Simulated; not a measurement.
## Run report: Al3InAs4, band-structure calculation (part 2 of 2)

Al3InAs4 (P-43m, 8 atoms in the cell); DFT, PBE0, plane waves, PAW, no spin polarisation; cutoff 420 eV, 4×4×4 k-mesh, fixed occupations. The structure was built on a prototype by a generator; it need not be a known phase. The geometry comes from this level: r2SCAN.

Geometry of the input (Å; fractional positions):
```
5.7800  0.0000  0.0000
0.0000  5.7800  0.0000
0.0000  0.0000  5.7800
Al 0.5000  0.0000  0.0000
As 0.7605  0.2395  0.2395
Al 0.0000  0.5000  0.0000
As 0.2395  0.7605  0.2395
Al 0.0000  0.0000  0.5000
As 0.2395  0.2395  0.7605
In 0.5000  0.5000  0.5000
As 0.7605  0.7605  0.7605
```

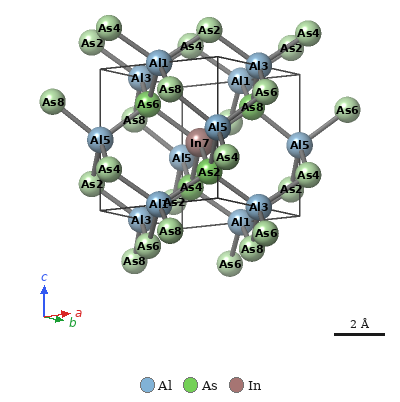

The structure as given in the input (ball-and-stick view of the cell of the calculation, seen at an oblique angle; neighbours outside the cell are drawn fainter; atoms are numbered from 1 in the order of the input). An atom can appear more than once, as a periodic image.

Output, continued:
```
  k-point 0: bands = ["-32.0820", "-32.0808", "-32.0808", "-32.0808", "-32.0709", "-32.0709", "-32.0702", "-32.0702", "-32.0702", "-32.0692", "-32.0692", "-32.0692", "-32.0558", "-32.0558", "-32.0556", "-32.0556", "-32.0556", "-32.0547", "-32.0547", "-32.0547", "-9.9523", "-9.9523", "-9.9523", "-9.8132", "-9.8132", "-7.1627", "-4.9637", "-4.9637", "-4.9637", "-0.1939", "-0.1744", "-0.1744", "3.3998", "3.3998", "3.3998", "3.5541", "3.5541", "3.5541", "5.9141", "5.9141", "5.9141", "8.6927", "8.7452", "8.7452", "8.7452", "8.9333", "9.7679"]
  k-point 1: bands = ["-32.0819", "-32.0810", "-32.0808", "-32.0808", "-32.0708", "-32.0707", "-32.0703", "-32.0702", "-32.0702", "-32.0694", "-32.0693", "-32.0693", "-32.0558", "-32.0556", "-32.0555", "-32.0555", "-32.0555", "-32.0549", "-32.0548", "-32.0548", "-9.9545", "-9.9537", "-9.9537", "-9.8130", "-9.8120", "-6.9351", "-5.4466", "-4.9426", "-4.9426", "-0.0567", "-0.0223", "0.5902", "2.9481", "2.9765", "3.0918", "3.0918", "3.7376", "3.7376", "4.4248", "5.4240", "5.4240", "8.9648", "9.6814", "9.7576", "9.7576", "10.2490", "10.5916"]
  k-point 2: bands = ["-32.0816", "-32.0813", "-32.0808", "-32.0808", "-32.0706", "-32.0705", "-32.0705", "-32.0701", "-32.0701", "-32.0696", "-32.0693", "-32.0693", "-32.0558", "-32.0555", "-32.0554", "-32.0554", "-32.0554", "-32.0551", "-32.0549", "-32.0549", "-9.9566", "-9.9550", "-9.9550", "-9.8128", "-9.8109", "-6.3295", "-6.2658", "-4.9211", "-4.9211", "0.0844", "0.1932", "2.1296", "2.2188", "2.5768", "2.7185", "2.7969", "2.7969", "4.2519", "4.2519", "4.6700", "4.6700", "9.6539", "9.8797", "10.7217", "10.9338", "11.6242", "11.6242"]
  k-point 9: bands = ["-32.0812", "-32.0811", "-32.0811", "-32.0811", "-32.0706", "-32.0706", "-32.0703", "-32.0703", "-32.0703", "-32.0693", "-32.0693", "-32.0693", "-32.0557", "-32.0557", "-32.0557", "-32.0552", "-32.0552", "-32.0552", "-32.0548", "-32.0548", "-9.9613", "-9.9613", "-9.9613", "-9.8091", "-9.8091", "-5.6887", "-5.5350", "-5.5350", "-5.5350", "-0.4260", "-0.2199", "-0.2199", "-0.2199", "4.6944", "4.6944", "4.8008", "4.8008", "4.8008", "5.3231", "5.3231", "5.3231", "8.8311", "9.1681", "9.1681", "9.1681", "11.8235", "11.8235"]
```

File bands.tsv:
```
# k_distance	band_0	band_1	band_2	band_3	band_4	band_5	band_6	band_7	band_8	band_9	band_10	band_11	band_12	band_13	band_14	band_15	band_16	band_17	band_18	band_19	band_20	band_21	band_22	band_23	band_24	band_25	band_26	band_27	band_28	band_29	band_30	band_31	band_32	band_33	band_34	band_35	band_36	band_37	band_38	band_39	band_40	band_41	band_42	band_43	band_44	band_45	band_46
# fermi_ev = 5.914102
# lock_threshold_ev = 1e-6
# [0, 0, 0] at k_distance = 0.000000
# [0, 0.5, 0] at k_distance = 0.543530
# [0.5, 0.5, 0] at k_distance = 1.087060
# [0.5, 0.5, 0.5] at k_distance = 1.630591
# levels_relative_to = fermi_ev
# free_energy_ev = -26648.212459
# largest_residual_norms_ev = 1.451e-4 1.429e-4 1.446e-4 1.446e-4 1.134e-4 1.176e-4 1.600e-4 1.603e-4 1.603e-4 1.810e-4 1.813e-4 1.814e-4 1.139e-4 1.191e-4 1.248e-4 1.249e-4 1.252e-4 1.539e-4 1.544e-4 1.556e-4 2.644e-4 2.665e-4 2.668e-4 3.194e-4 3.215e-4 2.967e-4 2.657e-4 2.655e-4 2.657e-4 4.915e-4 5.641e-4 5.648e-4 7.760e-4 7.841e-4 8.363e-4 6.847e-4 6.862e-4 8.825e-4 8.836e-4 7.386e-4 7.387e-4 7.001e-4 6.413e-4 6.443e-4 7.511e-4 9.714e-4 2.281e-3
0.000000	-37.996141	-37.994929	-37.994929	-37.994929	-37.984959	-37.984959	-37.984326	-37.984326	-37.984326	-37.983326	-37.983326	-37.983326	-37.969858	-37.969858	-37.969676	-37.969676	-37.969676	-37.968835	-37.968835	-37.968835	-15.866433	-15.866433	-15.866433	-15.727339	-15.727339	-13.076759	-10.877759	-10.877759	-10.877759	-6.108029	-6.088507	-6.088507	-2.514326	-2.514326	-2.514326	-2.360027	-2.360027	-2.360027	0.000000	0.000000	0.000000	2.778554	2.831086	2.831086	2.831086	3.019221	3.853816
0.543530	-37.995699	-37.995355	-37.994919	-37.994919	-37.984697	-37.984597	-37.984574	-37.984229	-37.984229	-37.983673	-37.983433	-37.983433	-37.969911	-37.969615	-37.969480	-37.969480	-37.969455	-37.969252	-37.969032	-37.969032	-15.870731	-15.869109	-15.869109	-15.726947	-15.724975	-12.243645	-12.179898	-10.835160	-10.835160	-5.829671	-5.720910	-3.784477	-3.695318	-3.337281	-3.195641	-3.117225	-3.117225	-1.662249	-1.662249	-1.244127	-1.244127	3.739790	3.965622	4.807578	5.019653	5.710112	5.710112
1.087060	-37.995429	-37.995165	-37.995165	-37.995085	-37.984638	-37.984461	-37.984432	-37.984319	-37.984319	-37.983629	-37.983493	-37.983493	-37.969746	-37.969746	-37.969446	-37.969425	-37.969425	-37.969245	-37.969127	-37.969014	-15.875904	-15.870997	-15.870997	-15.725685	-15.723376	-11.655110	-11.570704	-11.547941	-11.547941	-5.281557	-5.075918	-5.075918	-4.975711	-3.201917	-3.141830	-3.053682	-3.053682	-1.408029	-1.015490	-0.803183	-0.803183	4.459850	4.459850	4.668010	5.029508	6.877135	6.912826
1.630591	-37.995349	-37.995183	-37.995183	-37.995183	-37.984678	-37.984678	-37.984408	-37.984408	-37.984408	-37.983434	-37.983434	-37.983434	-37.969846	-37.969846	-37.969846	-37.969328	-37.969328	-37.969328	-37.968863	-37.968863	-15.875431	-15.875431	-15.875431	-15.723227	-15.723227	-11.602803	-11.449092	-11.449092	-11.449092	-6.340089	-6.134006	-6.134006	-6.134006	-1.219740	-1.219740	-1.113297	-1.113297	-1.113297	-0.590961	-0.590961	-0.590961	2.917039	3.253967	3.253967	3.253967	5.909432	5.909432
```

File v_z.tsv:
```
# z_ang	v_es[eV]	v_tot[eV]
# format = dft-planar-average/11
# xc	pbe0
# density_cutoff_ev	1680
# datasets	Al=:simpson_from_first_knot:soft:fock:shift=0	As=:simpson_from_first_knot:soft:fock:shift=0	In=:simpson_from_first_knot:soft:fock:shift=0
# lattice	5.779978159	0.000000000	0.000000000
# lattice	0.000000000	5.779978159	0.000000000
# lattice	0.000000000	0.000000000	5.779978159
# sites	8
# site	13	2.889989080	0.000000000	0.000000000
# site	33	4.395757632	1.384220528	1.384220528
# site	13	0.000000000	2.889989080	0.000000000
# site	33	1.384220528	4.395757632	1.384220528
# site	13	0.000000000	0.000000000	2.889989080
# site	33	1.384220528	1.384220528	4.395757632
# site	49	2.889989080	2.889989080	2.889989080
# site	33	4.395757632	4.395757632	4.395757632
0.000000	5.595458e0	-1.273431e0
0.144499	5.537153e0	-1.323377e0
0.288999	5.365232e0	-1.477427e0
0.433498	5.028464e0	-1.792298e0
0.577998	4.642516e0	-2.184859e0
0.722497	4.576218e0	-2.362244e0
0.866997	4.984492e0	-2.143959e0
1.011496	5.656762e0	-1.641434e0
1.155996	6.311442e0	-1.108208e0
1.300495	6.745009e0	-7.374000e-1
1.444995	6.815900e0	-6.663445e-1
1.589494	6.512519e0	-9.077588e-1
1.733993	5.971965e0	-1.336431e0
1.878493	5.394690e0	-1.774817e0
2.022992	4.907144e0	-2.147497e0
2.167492	4.598782e0	-2.405898e0
2.311991	4.428705e0	-2.607821e0
2.456491	4.219093e0	-2.917615e0
2.600990	3.983338e0	-3.255043e0
2.745490	3.838395e0	-3.468136e0
2.889989	3.790660e0	-3.539936e0
3.034489	3.838395e0	-3.468136e0
3.178988	3.983338e0	-3.255043e0
3.323487	4.219093e0	-2.917615e0
3.467987	4.428705e0	-2.607821e0
3.612486	4.598782e0	-2.405898e0
3.756986	4.907144e0	-2.147497e0
3.901485	5.394690e0	-1.774817e0
4.045985	5.971965e0	-1.336431e0
4.190484	6.512519e0	-9.077588e-1
4.334984	6.815900e0	-6.663445e-1
4.479483	6.745009e0	-7.374000e-1
4.623983	6.311442e0	-1.108208e0
4.768482	5.656762e0	-1.641434e0
4.912981	4.984492e0	-2.143959e0
5.057481	4.576218e0	-2.362244e0
5.201980	4.642516e0	-2.184859e0
5.346480	5.028464e0	-1.792298e0
5.490979	5.365232e0	-1.477427e0
5.635479	5.537153e0	-1.323377e0
```

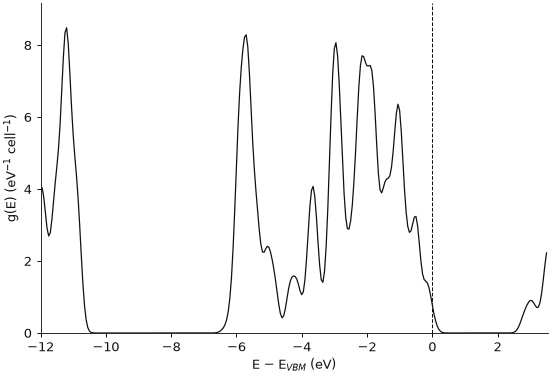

Density of states (the curve is built from the levels of the k mesh with Gaussians 0.3 eV wide, which also blur the band edges), with energies from the valence-band top. There is a gap of 2.78 eV on the k-point mesh. Small ripples come from the finite k-point mesh.

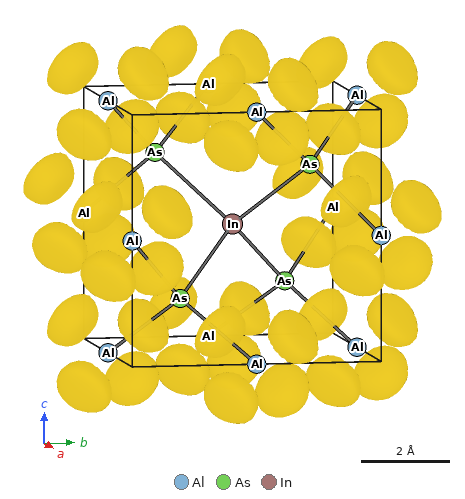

Isosurface of the ELF at 0.8 (yellow), seen slightly off an axis. Only the valence region is drawn (cores and ρ < 0.01 e/Å³ removed). Sticks mark near contacts. The outline is the cell set on symmetry axes. Values along the shortest contacts: Al–As (2.47 Å): the ELF peaks at about 0.95 between the atoms, which marks a covalent bond. In–As (2.61 Å): the ELF peaks at about 0.75 between the atoms, which marks a shared electron pair. Core electrons are frozen (PAW), so the fields are smoothed inside the atomic spheres.

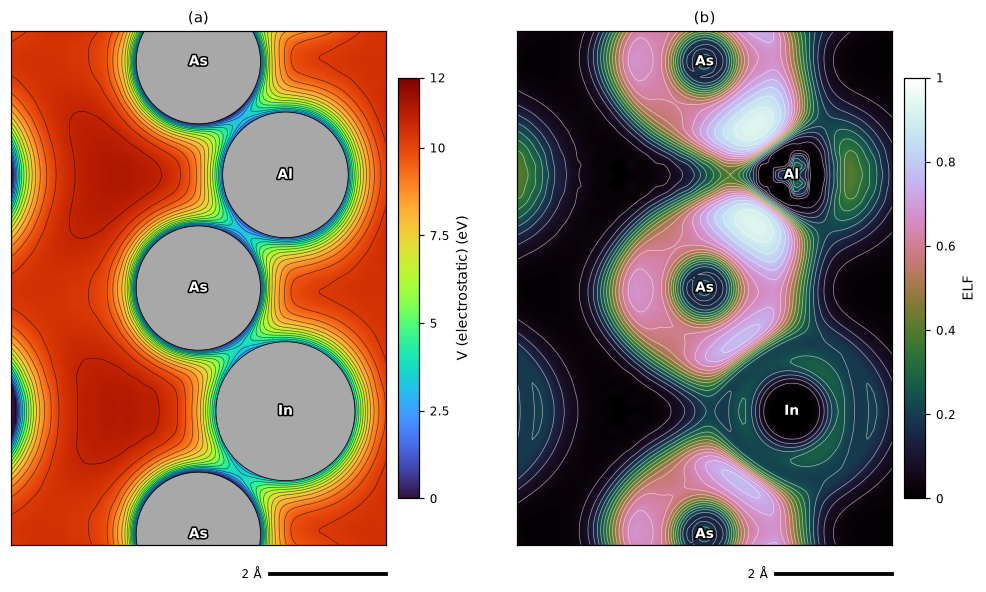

(a) electrostatic potential (local pseudopotential plus Hartree) felt by an electron; (b) electron localisation function on the (101) plane of the conventional cell. Grey discs, where drawn, cover atomic cores. Atoms in the plane: As, Al and In. Al–As (2.47 Å): the ELF peaks at about 0.95 between the atoms (localised, shared-pair bonding). In–As (2.61 Å): the ELF peaks at about 0.75 between the atoms (a covalent bond). Outside the cores the potential energy rises away from the atoms and is highest about 2.3 Å from the nearest atoms; outside the discs it spans about 10 eV, and its zero is arbitrary.

Results in brief:

```csv
quantity,value
outcome,converged
space group (tolerance 0.01 Å),P-43m (215)
electrons treated,82
free energy,−26648.2125 eV
Fermi energy,5.914 eV
gap on the k-point mesh,2.78 eV
pressure,−0.02 GPa
largest force (length of the vector),0.042 eV/Å
hardware,"4 threads of Intel Xeon @ 2.50GHz (Skylake/Cascade Lake), 32 GiB of memory available, shared host"
wall time,2.5 min (CPU time 9.3 min)
peak memory,3.7 GiB
```

Notes:

The program warns: the exchange loop's threshold is looser than advised for the stress; the SCF threshold is looser than advised for the printed stress.
